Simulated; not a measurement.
## What a change does: single-point calculation on Gd$_{2}$TeO$_{2}$

System: Gd$_{2}$TeO$_{2}$ (I4/mmm, 5 atoms in the cell).
Method of the first run: DFT PBEsol, scalar-relativistic, plane waves, PAW, spin-polarised.

The structure was built on a prototype by a generator; it need not be a known phase. Text and figures count atoms from 1; the logs count them from 0 in places.

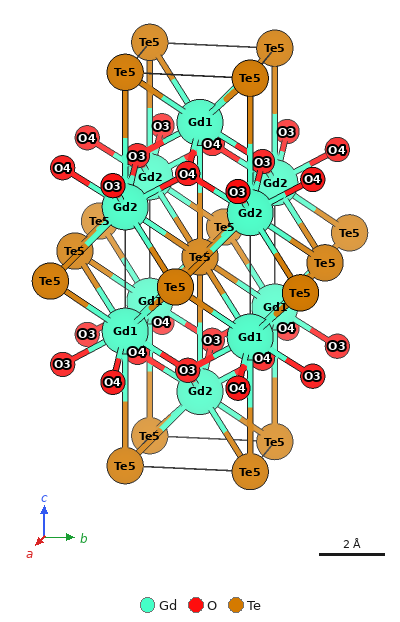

**Figure 1.** The input geometry (ball-and-stick view of the cell 2 times as large as that of the calculation, set on its symmetry axes, seen slightly off an axis; bonded neighbours outside the cell are drawn too; atoms are numbered from 1 in the order of the input).

Input, the first run:
```yaml
crystal:
  lattice:
    - [-1.97755308, 1.97755308, 6.28785082]
    - [1.97755308, -1.97755308, 6.28785082]
    - [1.97755308, 1.97755308, -6.28785082]
  atoms:
    - { symbol: Gd, position: [0.342, 0.342, 0.0], spin: 7.0 }
    - { symbol: Gd, position: [0.658, 0.658, 0.0], spin: 7.0 }
    - { symbol: O, position: [0.75, 0.25, 0.5] }
    - { symbol: O, position: [0.25, 0.75, 0.5] }
    - { symbol: Te, position: [0.0, 0.0, 0.0] }
basis:
  ecutwfc: 420
  ecutrho_ratio: 4
kpoints:
  mp_grid: { grid: [7, 7, 7] }
hamiltonian:
  xc: pbesol
scf:
  occupations: { method: gaussian, width: 0.05 }
  lower_state_search: "off"
  max_iter: 150
output:
  forces: true
  stress: true
  eigenvalues: true
  populations: true
  hubbard: { sites: [{ site: 0, l: f }, { site: 1, l: f }] }
magnetization:
  spin_polarized: true
```

Launched with:
```bash
dft run input.yaml --threads 4 --pin off --max-ram 6144MiB --backend cpu --events-out ev --progress --plain --runs-dir out
```

Hardware: 4 threads of Intel Xeon @ 2.50GHz (Skylake/Cascade Lake), 189 GiB of memory available, shared host.

Output, shortened to warnings, some set-up lines, iterations and results (the first run):
```
Basis set: ecut = 420 eV, 1945 PW (Γ), FFT grids on a1+a3, a2+a3, a3, exchange–correlation on 54×54×96 points (8 copies of the dense FFT grid, shifted against one another)
Symmetry: 16 space group operations
k-points: 40 of 343
Initial density: superposition of atomic densities (chi_scale 0.1, normalization cell, long waves kept (reshape's long-wave potential 0.18 eV rms))
[...]
SCF iter   1: F=—  HF=-26486.184165 eV  |F-HF|=—  |Δ(HF+E_count)|=         —  Δρ=2.17e-1 (↑2.17e-1 ↓1.19e-1)  dr2=8.76e1  dr2_m=1.16e1  M=10.894 μB ∫|m|=10.917 μB  β_m=0.09  …
SCF iter   2: F=—  HF=-26484.074956 eV  |F-HF|=—  |Δ(HF+E_count)|=    2.11e0  Δρ=2.14e-1 (↑1.85e-1 ↓2.14e-1)  dr2=2.21e0  dr2_m=3.53e1  M=14.000 μB ∫|m|=14.203 μB  β_m=0.27  …
SCF iter   3: F=—  HF=-26483.528215 eV  |F-HF|=—  |Δ(HF+E_count)|=   5.47e-1  Δρ=1.61e-1 (↑1.37e-1 ↓1.61e-1)  dr2=1.67e0  dr2_m=1.96e1  M=14.000 μB ∫|m|=14.101 μB  β_m=0.47  …
SCF iter   4: F=—  HF=-26482.373055 eV  |F-HF|=—  |Δ(HF+E_count)|=    1.16e0  Δρ=9.41e-2 (↑7.65e-2 ↓9.41e-2)  dr2=1.05e0  dr2_m=6.30e0  M=14.000 μB ∫|m|=14.019 μB  β_m=0.84  …
SCF iter   5: F=—  HF=-26482.002701 eV  |F-HF|=—  |Δ(HF+E_count)|=   3.70e-1  Δρ=2.82e-2 (↑1.85e-2 ↓2.82e-2)  dr2=4.74e-1  dr2_m=3.60e-1  M=14.000 μB ∫|m|=14.001 μB  β_m=0.30 …
[... 7 lines ...]
SCF iter  13: F=—  HF=-26488.965214 eV  |F-HF|=—  |Δ(HF+E_count)|=   2.59e-5  Δρ=1.63e-5 (↑1.05e-5 ↓1.63e-5)  dr2=5.35e-7  dr2_m=4.69e-8  M=14.000 μB ∫|m|=14.007 μB  β_m=0.90 …
SCF iter  14: F=-26488.965214 eV  HF=-26488.965214 eV  |F-HF|=2.26e-8  |Δ(HF+E_count)|=   4.02e-7  Δρ=4.27e-6 (↑4.27e-6 ↓3.46e-6)  dr2=7.24e-8  dr2_m=2.49e-9  M=14.000 μB …
SCF iter  15: F=-26488.965214 eV  HF=-26488.965214 eV  |F-HF|=2.97e-9  |Δ(HF+E_count)|=   2.74e-9  Δρ=1.43e-6 (↑1.43e-6 ↓1.13e-6)  dr2=7.30e-9  dr2_m=8.20e-11  M=14.000 μB …
SCF iter  16: F=-26488.965214 eV  HF=-26488.965214 eV  |F-HF|=2.14e-8  |Δ(HF+E_count)|=   6.65e-9  Δρ=2.46e-6 (↑2.46e-6 ↓2.13e-6)  dr2=2.06e-8  dr2_m=9.48e-11  M=14.000 μB …
SCF 1 converged in 16 iterations: F = -26488.965214 eV  dr2 = 2.06e-8
SCF converged after 16 iterations
an eigenvalue changed by more than its tolerance at an iteration that met the thresholds in force, so the SCF went on 2 times, its first undamped step at iteration 15: the last check found none over its tolerance
Magnetization: 14.0000 μB (39.0000 up, 25.0000 down)
Absolute magnetization: 14.0070 μB (∫|ρ↑−ρ↓|, with the PAW one-centre terms)
Spin contamination: 0.0157 ħ² per cell (⟨S²⟩ above its minimum at these occupations)
Per-site moments (μB) at R_I (Å): [(6.779891860871018, 0.9450917082743525), (6.779891860871013, 0.9450917082743523), (0.012897091716199516, 0.9450917082743523), (0.012897091716199271, 0.9450917082743523), (0.002655414304406853, 1.4151483194381762)]
Free energy (F): -26488.965214 eV
Harris-Foulkes:  -26488.965214 eV  (|F-HF|=2.14e-8)
Internal energy: -26488.965214 eV  (E = F + TS)
E sigma→0 (E₀):  -26488.965214 eV
Fermi energy:    12.602113 eV
--- Per-component energies (eV) ---
  E_band       = -205.235519
  E_kinetic    = 1337.544990
  E_local      = -5867.017775  (includes V_loc(G=0)·N_el)
  E_nonlocal   = 374.751412
  E_hartree    = 2707.034022
  E_xc         = -734.811063
  E_vxc        = -799.253740  (∫ρ·V_xc dr)
  E_paw        = -17584.664722  (= ΣΔE_a)
  E_vpaw       = -665.324140  (= ΣTr[D̂ρ^β])
  E_aug_tail   = 0.004689  (compensation charges beyond the density's cutoff)
  E_ewald      = -6723.574499
  E_core_change = 1.767733  (= ΣΔE_core)
  E_smearing   = -0.000000  (= −TS)
  E_closure    = 0.000000  (closes the sum)
  Σ components = -26488.965214   (vs F -26488.965214, Δ=0.00e0)
--- Forces (eV/Å), atoms counted from 1 ---
  atom   1  Gd    -0.00000000     0.00000000    -0.85100725
  atom   2  Gd     0.00000000     0.00000000     0.85100725
  atom   3  O     -0.00000000    -0.00000000     0.00000000
  atom   4  O      0.00000000    -0.00000000    -0.00000000
  atom   5  Te     0.00000000    -0.00000000     0.00000000
  max |Σ_I F_I| component: 1.11e-16 eV/Å
--- Stress (GPa, compression-positive) ---
       -4.134274      -0.000000       0.000000
       -0.000000      -4.134274       0.000000
        0.000000       0.000000      -3.376870
  P = ⅓ Tr σ = -3.8818 GPa (-38.818 kbar)
--- Löwdin populations: 5 sites ---
  site symbol       q [e]    m [muB]
     0     Gd     17.2231     6.9676
     1     Gd     17.2231     6.9676
     2      O      6.5487     0.0277
     3      O      6.5487     0.0277
     4     Te     16.3422     0.0064
  spilling = 0.001787 (of n_electrons = 64.000000)
--- Occupation matrices: 2 shells (Löwdin-built; ε = 2.00e-2, provisional) ---
  Gd0 f_4F: site group C4v (4mm)
  Gd0 f_4F up     Tr n = 6.9935  λ = 0.997 0.999 0.999 0.999 0.999 1.000 1.000  [7× z3 0.14 E(0.57)]
[...]
```

The input of the second run differs as follows (lines with − go, lines with + come):
```diff
-    - { symbol: Gd, position: [0.342, 0.342, 0.0], spin: 7.0 }
-    - { symbol: Gd, position: [0.658, 0.658, 0.0], spin: 7.0 }
+    - { symbol: Gd, position: [0.342, 0.342, 0.0], spin: 1.75 }
+    - { symbol: Gd, position: [0.658, 0.658, 0.0], spin: 1.75 }
+  initial_magnetization: 3.5
+  spin_locking: { lock_magnetization: hard }
```

What does this change do to the results?

The total moment is fixed by the input in the second run, so the state need not be the lowest. With the same functional and potentials, the second run lies 2370.6 meV per atom higher. The gap of 1.20 eV on the mesh closes. The net moment of the cell goes from 14.00 to 3.50 μB. The pressure goes from −3.88 to −4.07 GPa. The largest force goes from 0.851 to 1.144 eV/Å. The SCF takes 26 iterations against 16. On the same kind of shared host the second run took about 2.2 times as long.

Output, shortened to warnings, some set-up lines, iterations and results (the second run):
```
Warning: output.stress: scf.convergence.dr2_threshold = 1e-7 eV (the SCF's general default) is looser than the 5e-10 eV advised for a printed stress (1e-10 eV for each atom of the cell: 5). What an SCF threshold leaves in a stress goes as its square root, and in the free energy as the threshold itself, and one threshold admits the most on a small cell: of the crystals measured, under no hybrid …
Basis set: ecut = 420 eV, 1945 PW (Γ), FFT grids on a1+a3, a2+a3, a3, exchange–correlation on 54×54×96 points (8 copies of the dense FFT grid, shifted against one another)
Symmetry: 16 space group operations
k-points: 40 of 343
Initial density: superposition of atomic densities (chi_scale 0.1, normalization cell, long waves kept (reshape's long-wave potential 0.18 eV rms))
[...]
SCF iter   1: F=—  HF=-26488.222777 eV  |F-HF|=—  |Δ(HF+E_count)|=         —  Δρ=3.46e-1 (↑3.46e-1 ↓2.37e-1)  dr2=3.80e2  dr2_m=3.53e0  M=3.500 μB ∫|m|=4.016 μB  β_m=0.30  …
SCF iter   2: F=—  HF=-26571.012509 eV  |F-HF|=—  |Δ(HF+E_count)|=    8.28e1  Δρ=5.69e-1 (↑5.69e-1 ↓4.43e-1)  dr2=9.36e2  dr2_m=3.73e0  M=3.500 μB ∫|m|=3.500 μB  β_m=0.21  …
SCF iter   3: F=—  HF=-26477.452541 eV  |F-HF|=—  |Δ(HF+E_count)|=    9.36e1  Δρ=1.20e-1 (↑3.37e-2 ↓1.20e-1)  dr2=1.71e1  dr2_m=2.19e0  M=3.500 μB ∫|m|=3.920 μB  β_m=0.37  …
SCF iter   4: F=—  HF=-26474.557060 eV  |F-HF|=—  |Δ(HF+E_count)|=    2.90e0  Δρ=5.23e-2 (↑4.82e-2 ↓5.23e-2)  dr2=1.76e0  dr2_m=1.28e0  M=3.500 μB ∫|m|=4.447 μB  β_m=0.54  …
SCF iter   5: F=—  HF=-26479.288318 eV  |F-HF|=—  |Δ(HF+E_count)|=    4.73e0  Δρ=9.88e-2 (↑8.03e-2 ↓9.88e-2)  dr2=9.44e0  dr2_m=3.37e-1  M=3.500 μB ∫|m|=4.027 μB  β_m=0.40  …
[... 17 lines ...]
SCF iter  23: F=—  HF=-26477.112240 eV  |F-HF|=—  |Δ(HF+E_count)|=   5.01e-8  Δρ=1.52e-5 (↑1.52e-5 ↓4.72e-6)  dr2=4.52e-7  dr2_m=2.58e-8  M=3.500 μB ∫|m|=4.840 μB  β_m=0.67  …
SCF iter  24: F=-26477.112240 eV  HF=-26477.112240 eV  |F-HF|=1.08e-8  |Δ(HF+E_count)|=   5.96e-8  Δρ=3.04e-6 (↑3.04e-6 ↓1.46e-6)  dr2=1.66e-8  dr2_m=1.43e-9  M=3.500 μB …
SCF iter   1: F=—  HF=-26477.112240 eV  |F-HF|=—  |Δ(HF+E_count)|=         —  Δρ=2.59e-6 (↑2.59e-6 ↓1.09e-6)  dr2=1.12e-8  dr2_m=1.30e-9  M=3.500 μB ∫|m|=4.839 μB  β_m=0.30  …
SCF iter   2: F=-26477.112240 eV  HF=-26477.112240 eV  |F-HF|=1.45e-9  |Δ(HF+E_count)|=   4.61e-8  Δρ=1.22e-6 (↑1.22e-6 ↓6.93e-7)  dr2=5.14e-9  dr2_m=1.75e-10  M=3.500 μB …
SCF 2 converged in 2 iterations: F = -26477.112240 eV  dr2 = 5.14e-9
SCF converged after 26 iterations (24 of them on 41 bands)
Stability checked in part: among states of this total moment the steps of a preliminary SCF of the run did not find this state unstable. No probe was made; neither looks for a lower state of another moment (fixed_total_moment; see scf.lower_state_search)
Magnetization: 3.5000 μB (33.7500 up, 30.2500 down)
Absolute magnetization: 6.3985 μB (∫|ρ↑−ρ↓|, with the PAW one-centre terms)
Spin contamination: 4.2359 ħ² per cell (⟨S²⟩ above its minimum at these occupations)
Per-site moments (μB) at R_I (Å): [(1.943646289292786, 0.9450917082743525), (1.9436462892927853, 0.9450917082743523), (-0.06627166762009035, 0.9450917082743523), (-0.06627166762009025, 0.9450917082743523), (-0.2407581080058639, 1.4151483194381762)]
Free energy (F): -26477.112240 eV
Harris-Foulkes:  -26477.112240 eV  (|F-HF|=1.45e-9)
Internal energy: -26477.066905 eV  (E = F + TS)
E sigma→0 (E₀):  -26477.089572 eV
Entropy (-TS):   -0.045335 eV (-9.067 meV/atom)
Fermi energy:    11.955276 (↑ 11.216639, ↓ 12.693914) eV
--- Per-component energies (eV) ---
  E_band       = -163.575399
  E_kinetic    = 1334.086479
  E_local      = -5903.873531  (includes V_loc(G=0)·N_el)
  E_nonlocal   = 395.998228
  E_hartree    = 2736.916933
  E_xc         = -730.870444
  E_vxc        = -794.247033  (∫ρ·V_xc dr)
  E_paw        = -17587.522465  (= ΣΔE_a)
  E_vpaw       = -669.379668  (= ΣTr[D̂ρ^β])
  E_aug_tail   = 0.004663  (compensation charges beyond the density's cutoff)
  E_ewald      = -6723.574499
  E_core_change = 1.767733  (= ΣΔE_core)
  E_smearing   = -0.045335  (= −TS)
  E_closure    = -0.000000  (closes the sum)
  Σ components = -26477.112240   (vs F -26477.112240, Δ=0.00e0)
--- Forces (eV/Å), atoms counted from 1 ---
  atom   1  Gd     0.00000000    -0.00000000    -1.14381904
  atom   2  Gd     0.00000000    -0.00000000     1.14381904
  atom   3  O     -0.00000000     0.00000000     0.00000000
  atom   4  O      0.00000000    -0.00000000    -0.00000000
  atom   5  Te     0.00000000    -0.00000000     0.00000000
  max |Σ_I F_I| component: 2.22e-16 eV/Å
--- Stress (GPa, compression-positive) ---
       -5.085821       0.000000       0.000000
        0.000000      -5.085821       0.000000
        0.000000      -0.000000      -2.041360
  P = ⅓ Tr σ = -4.0710 GPa (-40.710 kbar)
--- Löwdin populations: 5 sites ---
  site symbol       q [e]    m [muB]
     0     Gd     17.3463     1.9837
     1     Gd     17.3463     1.9837
     2      O      6.4954    -0.0806
     3      O      6.4954    -0.0806
     4     Te     16.2042    -0.2975
  spilling = 0.001756 (of n_electrons = 64.000000)
--- Occupation matrices: 2 shells (Löwdin-built; ε = 2.00e-2, provisional) ---
  Gd0 f_4F: site group C4v (4mm)
[...]
```

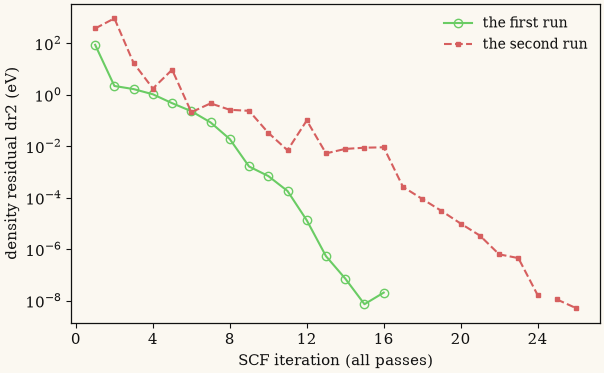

**Figure 2.** Convergence of the two runs: density residual dr2 against the SCF iteration. A break in a curve parts two SCF passes. The first run takes 16 iterations in all, and the second run takes 26.

The two runs side by side:

| quantity | the first run | the second run |
| --- | --- | --- |
| outcome | converged | converged |
| free energy per atom (eV) | −5297.7930 | −5295.4224 |
| energy per atom, smearing taken to zero (eV) | −5297.7930 | −5295.4179 |
| gap on the mesh (eV) | 1.20 | 0.00 |
| net moment of the cell (μB) | 14.00 | 3.50 |
| absolute moment of the cell (μB) | 14.01 | 6.40 |
| pressure (GPa) | −3.88 | −4.07 |
| largest force (eV/Å) | 0.851 | 1.144 |
| SCF iterations | 16 | 26 |
| irreducible k-points | 40 | 40 |
| plane waves at Γ | 1945 | 1945 |
| wall time (shared host) | 37 s | 83 s |

For the first run: Semilocal DFT without U tends to delocalise the f electrons of such compounds and to underestimate the gap. For the second run: Warnings: the SCF threshold is looser than advised for the printed stress.
